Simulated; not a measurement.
**MnAs: density, localisation and related maps**

```yaml
crystal:
  lattice:
    - [5.73439, 0.00000, 0.00000]
    - [0.00000, 0.00000, -5.73439]
    - [0.00000, 5.73439, 0.00000]
  atoms:
    - { symbol: Mn, position: [0.50000, 0.50000, 0.00000] }
    - { symbol: Mn, position: [0.00000, 0.50000, 0.50000] }
    - { symbol: Mn, position: [0.00000, 0.00000, 0.00000] }
    - { symbol: Mn, position: [0.50000, 0.00000, 0.50000] }
    - { symbol: As, position: [0.25000, 0.75000, 0.25000] }
    - { symbol: As, position: [0.75000, 0.75000, 0.75000] }
    - { symbol: As, position: [0.75000, 0.25000, 0.25000] }
    - { symbol: As, position: [0.25000, 0.25000, 0.75000] }
```

Space group F-43m; started from the zincblende prototype, which need not be the ambient phase; changed on purpose from its base cell (volume × 1.040); spin-polarised.

Level of theory: DFT PBE, scalar-relativistic, plane waves, PAW.

The density is the valence pseudo-density of a PAW calculation; it isn't the true density close to the nuclei.

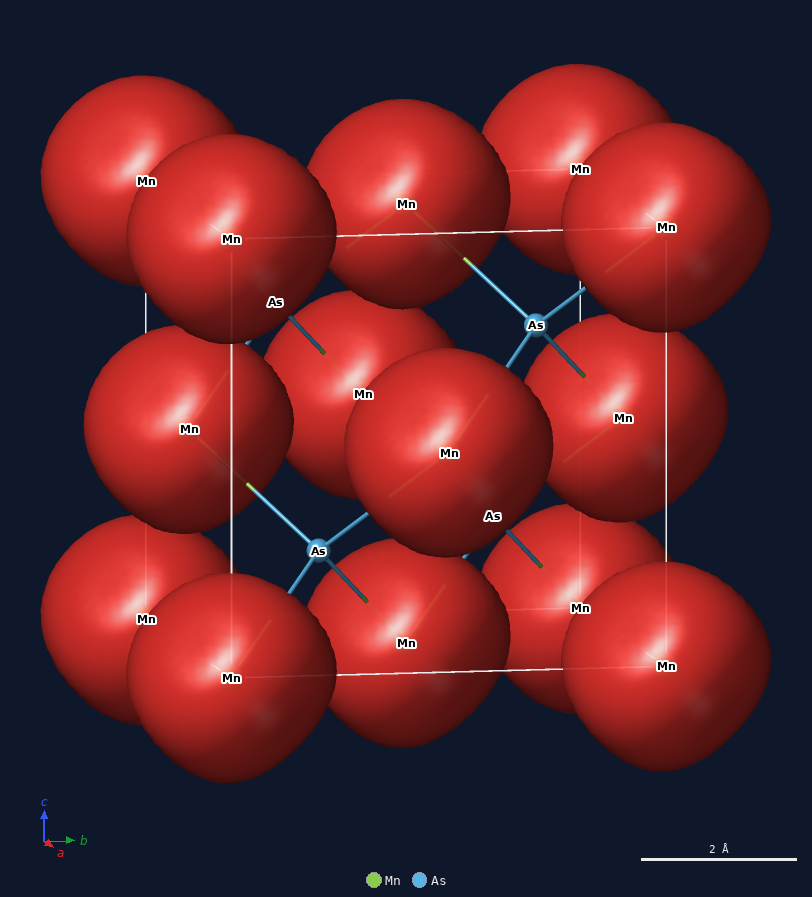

Figure 1. Isosurfaces of the spin density (up minus down) at +0.04 (red) and −0.04 e/Å³ (blue), seen slightly off an axis. Sticks mark near contacts.

### Which atoms carry the moments, and with what signs?

The spin density sits on Mn: +3.7 μB (×4) in one cell of 8 atoms, with smaller moments on other sites: As (up to −0.14 μB): parallel moments, as they must be, since the calculation's own cell holds one magnetic site. The cell of the calculation (2 atoms) carries 3.9 μB of net spin moment. Only one sign reaches the isovalue.

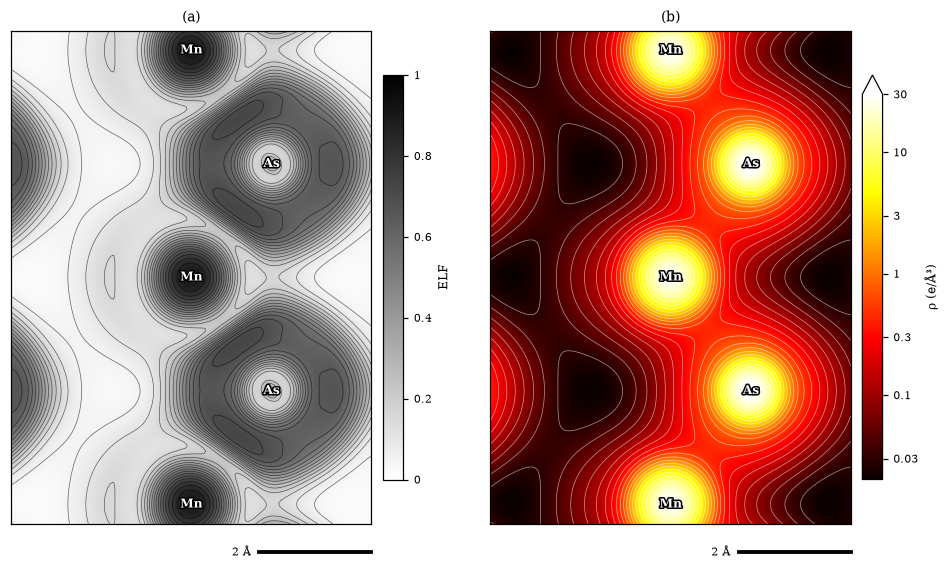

Figure 2. (a) ELF; (b) valence pseudo-density on the (011) plane of the conventional cell.

### Describe what can be read from this map.

Atoms in the plane: Mn and As. Mn–As (2.48 Å): ρ at the midpoint is about 0.45 e/Å³; the ELF is about 0.60 at the midpoint. Between the atoms the lowest density in this plane is 0.02 e/Å³. The features right at Mn lie inside the PAW spheres, where the map follows smoothed inner orbitals and isn't to be read closely.

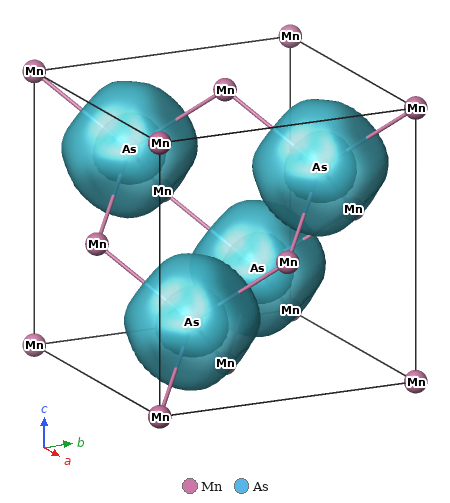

Figure 3. Isosurface of the ELF at 0.6 (cyan), seen at an oblique angle. Core shells and regions of very low density are left out. Sticks mark near contacts.

### Identify the bonds, lone pairs and shells in this picture.

At this value the surface marks out four regions wrapped around As (the valence shell of each), counted in one cell of 8 atoms. Any copies at cell faces, edges or corners count once.

### Does the calculation make it a metal, or give it a gap?

It has no gap at the Fermi level at this level of theory.

Cost: the PBE single point behind this (2 atoms in its input) took 13 s on 2 threads of Arm Neoverse V1, with a peak memory of 0.44 GiB. Launch command: `dft run input.yaml --threads 2 --pin off --max-ram 2662MiB --backend cpu --events-out ev --progress --plain --runs-dir out`. The host was shared with other jobs. The program was a development build.
